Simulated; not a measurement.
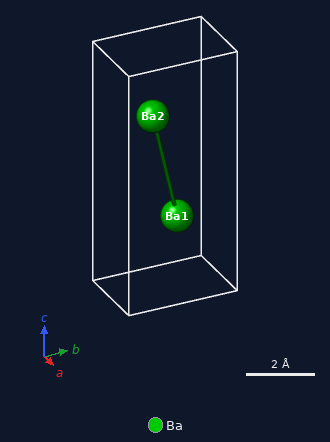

*The structure as given in the input (ball-and-stick view of the cell of the calculation, seen slightly off an axis; atoms are numbered from 1 in the order of the input). An atom can appear more than once, as a periodic image.*

**Band-structure calculation, with input and output: Ba**

The run: band-structure calculation of Ba (P6₃/mmc, 2 atoms in the cell). Method and program: DFT, PBE, PAW with the program's default frozen-core files, scalar-relativistic, no spin polarisation.

It belongs to a series of runs on one base structure; here: volume scaled by 1, PAW files. Figures and captions count atoms from 1; the log counts them from 0 in places.

## Input
```yaml
crystal:
  lattice:
    - [4.482749258, 0.0, 0.0]
    - [-2.241374629, 3.8821747362, 0.0]
    - [0.0, 0.0, 7.3362236991]
  atoms:
    - { symbol: Ba, position: [0.3333333333, 0.6666666667, 0.25] }
    - { symbol: Ba, position: [0.6666666667, 0.3333333333, 0.75] }
kpoints:
  mp_grid: { grid: [10, 10, 6] }
  band_path:
    path:
      - [0.0, 0.0, 0.0]
      - [0.5, 0.0, 0.0]
      - [0.3333333333, 0.3333333333, 0.0]
      - [0.0, 0.0, 0.0]
      - [0.0, 0.0, 0.5]
      - [0.5, 0.0, 0.5]
      - [0.3333333333, 0.3333333333, 0.5]
      - [0.0, 0.0, 0.5]
      - [0.5, 0.0, 0.5]
    npoints: 8
scf:
  occupations: { method: fermi_dirac, width: 0.1 }
hamiltonian:
  xc: pbe
  pseudopotentials: { kind: paw }
output:
  forces: true
  stress: true
  eigenvalues: true
  populations: true
  dos: { projected: true, de: 0.2, e_range: [-14, 8] }
```

Run as:
```bash
dft run input.yaml --threads 1 --pin off --max-ram 2048MiB --backend cpu --events-out ev --progress --plain --runs-dir out
```

## The program's output
```
Engine: dft, aarch64-unknown-linux-gnu
Pseudopotentials: kind: paw
Pseudopotential: Ba, paw, valence charge 10, recommended cutoff 420 eV (normal), Ba.paw
Functional definition: PBE
  parameter kappa = 0.804
  parameter beta = 0.06672455060314922
  exchange = pbe_x(kappa = kappa, mu = beta*pi^2/3)
  correlation = pbe_c(beta = beta)
Crystal: 2 atoms, lattice volume = 127.671 Å³
Basis set: ecut = 420 eV, 2539 PW (Γ), exchange–correlation on 60×60×100 points (8 copies of the dense FFT grid, shifted against one another)
Bands: 14, of which v1, the nominal top of the filled ones, is band 10 counted from 1 (9 counted from 0)
Symmetry: 24 space group operations
Space group: P63/mmc (ITA 194), of the structure as read, at distance tolerance 5.0e-5 Å
k-points: 56 of 600
Non-local potential: Ba, projectors of the file, l = 0: 3, l = 1: 2, l = 2: 2, l = 3: 2
PAW form: soft (Blöchl's): semilocal exchange-correlation on the pseudo side does not see the compensation charge
PAW one-centre angular grid: Ba, 194 points (default); XC on 64 Gauss nodes
Initial density: superposition of atomic densities (neutral atoms: chi_scale 0, normalization atom), corrected by the library's trained network
Initial wavefunctions: pseudopotential atomic-orbital guess
Functional: x = pbe(κ = 0.804, μ = 0.2195149727645171), c = pbe(β = 0.06672455060314922)
SCF iter   1: F=—  HF=-11899.108661 eV  |F-HF|=—  |Δ(HF+E_count)|=         —  Δρ=1.56e-3  dr2=7.64e-3  ethr=1.77e-3  ⟨swp⟩=6.8  Hψ=5317  notcnv=0
preconditioner: auto → Kerker (q_TF=auto, 2.003 Å⁻¹)  [metal: Δε(μ)=0.039 eV  Ē_g=1.693 eV  σ=0.100 eV  W_gap=0.10  n_scr=22 (ndim 8)  ℏωp=6.6 eV  f_vac=0.000  D(μ)=3.42/eV (n_scr^D=22)]
SCF iter   2: F=—  HF=-11899.108132 eV  |F-HF|=—  |Δ(HF+E_count)|=   5.29e-4  Δρ=1.11e-3  dr2=4.16e-3  ethr=3.82e-5  ⟨swp⟩=2.0  Hψ=1567  notcnv=0
SCF iter   3: F=—  HF=-11899.107542 eV  |F-HF|=—  |Δ(HF+E_count)|=   5.90e-4  Δρ=2.77e-4  dr2=2.81e-4  ethr=2.08e-5  ⟨swp⟩=1.0  Hψ=784  notcnv=0
SCF iter   4: F=—  HF=-11899.107508 eV  |F-HF|=—  |Δ(HF+E_count)|=   3.39e-5  Δρ=7.85e-5  dr2=3.57e-6  ethr=1.40e-6  ⟨swp⟩=2.3  Hψ=996  notcnv=0
SCF iter   5: F=—  HF=-11899.107512 eV  |F-HF|=—  |Δ(HF+E_count)|=   3.16e-6  Δρ=1.14e-5  dr2=2.20e-7  ethr=1.79e-8  ⟨swp⟩=2.5  Hψ=1405  notcnv=0
SCF iter   6: F=-11899.107512 eV  HF=-11899.107512 eV  |F-HF|=8.11e-10  |Δ(HF+E_count)|=   1.40e-7  Δρ=2.28e-6  dr2=1.39e-8  ethr=5.00e-10  ⟨swp⟩=6.4  Hψ=4087  notcnv=0
SCF 1 converged in 6 iterations: F = -11899.107512 eV  dr2 = 1.39e-8
  greatest PAW one-centre occupation: 0.959 electrons in one spin orbital (limit 2), on the Ba atom at site 1 (counted from 0), in its partial waves of l = 0
NSCF: frozen V_eff on 65 k-points
SCF converged after 6 iterations
Free energy (F): -11899.107512 eV
Harris-Foulkes:  -11899.107512 eV  (|F-HF|=8.11e-10)
Internal energy: -11898.992766 eV  (E = F + TS)
E sigma→0 (E₀):  -11899.050139 eV
Entropy (-TS):   -0.114746 eV (-57.373 meV/atom)
Fermi energy:    5.757492 eV
--- Per-component energies (eV) ---
  E_band       = -171.685415
  E_kinetic    = 332.761724
  E_local      = -761.469008  (includes V_loc(G=0)·N_el)
  E_nonlocal   = 114.199087
  E_hartree    = 240.680189
  E_xc         = -332.902860
  E_vxc        = -267.002356  (∫ρ·V_xc dr)
  E_paw        = -10451.654326  (= ΣΔE_a)
  E_vpaw       = -71.533958  (= ΣTr[D̂ρ^β])
  E_aug_tail   = -0.000004  (compensation charges beyond the density's cutoff)
  E_ewald      = -1040.607569
  E_smearing   = -0.114746  (= −TS)
  E_closure    = 0.000000  (closes the sum)
  Σ components = -11899.107512   (vs F -11899.107512, Δ=0.00e0)
--- Forces (eV/Å), atoms counted from 1 ---
  atom   1  Ba    -0.00000000    -0.00000000     0.00000000
  atom   2  Ba     0.00000000     0.00000000     0.00000000
  max |Σ_I F_I| component: 5.78e-19 eV/Å
--- Stress (GPa, compression-positive) ---
        0.002999      -0.000000       0.000000
       -0.000000       0.002999      -0.000000
        0.000000      -0.000000       0.001491
  P = ⅓ Tr σ = 0.0025 GPa (0.025 kbar)
--- Band table (eV; the first three rows and the last of 56) ---
  k-point 0: bands = ["-23.1272", "-23.0897", "-8.5299", "-8.1496", "-8.1496", "-8.0919", "-8.0919", "-8.0907", "2.9990", "4.8129", "6.7730", "7.4870", "7.5104", "7.5104"]
  k-point 1: bands = ["-23.1247", "-23.0922", "-8.5023", "-8.1458", "-8.1458", "-8.1222", "-8.0958", "-8.0958", "3.1198", "4.7260", "6.6758", "7.3619", "7.4730", "7.4730"]
  k-point 2: bands = ["-23.1178", "-23.0991", "-8.4257", "-8.2064", "-8.1353", "-8.1353", "-8.1064", "-8.1064", "3.4584", "4.4211", "6.6023", "7.0624", "7.4448", "7.4448"]
  k-point 55: bands = ["-23.0803", "-23.0803", "-8.4512", "-8.4512", "-8.3407", "-8.3407", "-8.1719", "-8.1719", "5.6886", "5.6886", "6.1707", "6.1707", "6.5713", "6.5713"]
--- Löwdin populations: 2 sites ---
  site symbol       q [e]
     0     Ba      9.3952
     1     Ba      9.3952
  spilling = 0.060476 (of n_electrons = 20.000000)
```

## File dos.tsv
```
# E-E_F[eV]	g_bin_mean(E)[states/eV]	N(E)
# format = dft-dos/2
# fermi_ev = 5.757492
# fermi_mp_grid = 10 10 6
# fermi_mp_shift = 0 0 0
# tetrahedron_fermi_ev = 5.716874
# g_bin_mean(E): the states in a bin one row spacing wide, centred on E, divided by that spacing. States that the method places at a single energy (under output.dos.method: tetrahedron, those of a tetrahedron whose four corners have one energy) are counted whole in the row whose bin holds that energy (on the edge of two bins, in the lower row). The sum of g_bin_mean over a run of rows, times the row spacing, is the number of states from half a spacing under the first of them to half a spacing over the last (a plain sum, not the trapezoid rule).
-14.000000	3.696173e1	1.016273e1
-13.800000	4.964941e0	1.600000e1
-13.600000	0.000000e0	1.600000e1
-13.400000	0.000000e0	1.600000e1
-13.200000	0.000000e0	1.600000e1
-13.000000	0.000000e0	1.600000e1
-12.800000	0.000000e0	1.600000e1
-12.600000	0.000000e0	1.600000e1
-12.400000	0.000000e0	1.600000e1
-12.200000	0.000000e0	1.600000e1
-12.000000	0.000000e0	1.600000e1
-11.800000	0.000000e0	1.600000e1
-11.600000	0.000000e0	1.600000e1
-11.400000	0.000000e0	1.600000e1
-11.200000	0.000000e0	1.600000e1
-11.000000	0.000000e0	1.600000e1
-10.800000	0.000000e0	1.600000e1
-10.600000	0.000000e0	1.600000e1
-10.400000	0.000000e0	1.600000e1
-10.200000	0.000000e0	1.600000e1
-10.000000	0.000000e0	1.600000e1
-9.800000	0.000000e0	1.600000e1
-9.600000	0.000000e0	1.600000e1
-9.400000	0.000000e0	1.600000e1
-9.200000	0.000000e0	1.600000e1
-9.000000	0.000000e0	1.600000e1
-8.800000	0.000000e0	1.600000e1
-8.600000	0.000000e0	1.600000e1
-8.400000	0.000000e0	1.600000e1
-8.200000	0.000000e0	1.600000e1
-8.000000	0.000000e0	1.600000e1
-7.800000	0.000000e0	1.600000e1
-7.600000	0.000000e0	1.600000e1
-7.400000	0.000000e0	1.600000e1
-7.200000	0.000000e0	1.600000e1
-7.000000	0.000000e0	1.600000e1
-6.800000	0.000000e0	1.600000e1
-6.600000	0.000000e0	1.600000e1
-6.400000	0.000000e0	1.600000e1
-6.200000	0.000000e0	1.600000e1
-6.000000	0.000000e0	1.600000e1
-5.800000	0.000000e0	1.600000e1
-5.600000	0.000000e0	1.600000e1
-5.400000	0.000000e0	1.600000e1
-5.200000	0.000000e0	1.600000e1
-5.000000	0.000000e0	1.600000e1
-4.800000	0.000000e0	1.600000e1
-4.600000	0.000000e0	1.600000e1
-4.400000	0.000000e0	1.600000e1
-4.200000	0.000000e0	1.600000e1
-4.000000	0.000000e0	1.600000e1
-3.800000	0.000000e0	1.600000e1
-3.600000	0.000000e0	1.600000e1
-3.400000	0.000000e0	1.600000e1
-3.200000	0.000000e0	1.600000e1
-3.000000	0.000000e0	1.600000e1
-2.800000	2.340119e-3	1.600000e1
-2.600000	1.411958e-1	1.600924e1
-2.400000	2.646327e-1	1.605189e1
-2.200000	3.816237e-1	1.611774e1
-2.000000	4.796107e-1	1.620312e1
-1.800000	6.002898e-1	1.631059e1
-1.600000	7.399402e-1	1.644422e1
-1.400000	9.146675e-1	1.660809e1
-1.200000	1.179384e0	1.681453e1
-1.000000	1.717004e0	1.708926e1
-0.800000	2.841340e0	1.754830e1
-0.600000	2.760026e0	1.812482e1
-0.400000	3.055025e0	1.869118e1
-0.200000	3.460722e0	1.935343e1
0.000000	2.799854e0	2.008046e1
0.200000	3.456311e0	2.056980e1
0.400000	6.053597e0	2.142965e1
0.600000	5.834293e0	2.295870e1
0.800000	2.243349e0	2.354758e1
1.000000	2.741107e0	2.402454e1
1.200000	6.516053e0	2.488695e1
1.400000	6.734264e0	2.643915e1
1.600000	3.774836e0	2.744754e1
1.800000	1.192053e0	2.789194e1
2.000000	1.164804e-1	2.800000e1
2.200000	0.000000e0	2.800000e1
2.400000	0.000000e0	2.800000e1
2.600000	0.000000e0	2.800000e1
2.800000	0.000000e0	2.800000e1
3.000000	0.000000e0	2.800000e1
3.200000	0.000000e0	2.800000e1
3.400000	0.000000e0	2.800000e1
3.600000	0.000000e0	2.800000e1
3.800000	0.000000e0	2.800000e1
4.000000	0.000000e0	2.800000e1
4.200000	0.000000e0	2.800000e1
4.400000	0.000000e0	2.800000e1
4.600000	0.000000e0	2.800000e1
4.800000	0.000000e0	2.800000e1
5.000000	0.000000e0	2.800000e1
5.200000	0.000000e0	2.800000e1
5.400000	0.000000e0	2.800000e1
5.600000	0.000000e0	2.800000e1
5.800000	0.000000e0	2.800000e1
6.000000	0.000000e0	2.800000e1
6.200000	0.000000e0	2.800000e1
6.400000	0.000000e0	2.800000e1
6.600000	0.000000e0	2.800000e1
6.800000	0.000000e0	2.800000e1
7.000000	0.000000e0	2.800000e1
7.200000	0.000000e0	2.800000e1
7.400000	0.000000e0	2.800000e1
7.600000	0.000000e0	2.800000e1
7.800000	0.000000e0	2.800000e1
8.000000	0.000000e0	2.800000e1
```

## File populations.tsv
```
# site	symbol	l	j	q
# orbitals = lowdin
# n_electrons = 20.000000
# spilling = 0.060476
0	Ba	0_5S	-	1.991311
0	Ba	0_6S	-	1.413145
0	Ba	1_5P	-	5.990781
1	Ba	0_5S	-	1.991311
1	Ba	0_6S	-	1.413145
1	Ba	1_5P	-	5.990781
```

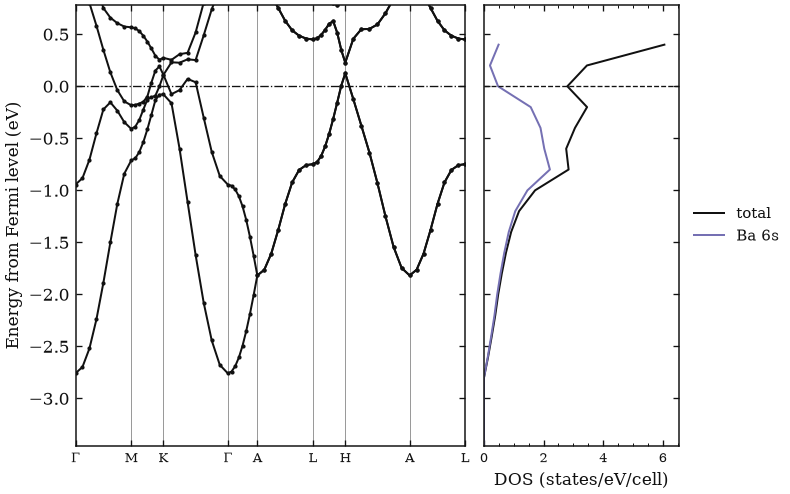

*Band structure along Γ–M–K–Γ–A–L–H–A–L and density of states (projected on Löwdin-orthogonalised atomic shells), with energies from the Fermi level.*

Bands cross the Fermi level: a metal at this level of theory.

## Summary

| quantity | value |
| --- | --- |
| outcome | converged |
| space group (tolerance 0.01 Å) | P6₃/mmc (194) |
| electrons treated | 20 |
| free energy | −11899.1075 eV |
| Fermi energy | 5.757 eV |
| pressure | 0.00 GPa |
| electronic character | metal |
| largest force (length of the vector) | under 0.001 eV/Å |
| hardware | 1 thread of Arm Neoverse V2, 24 GiB of memory available, shared host |
| wall time | 9.1 s |
| peak memory | 0.38 GiB |
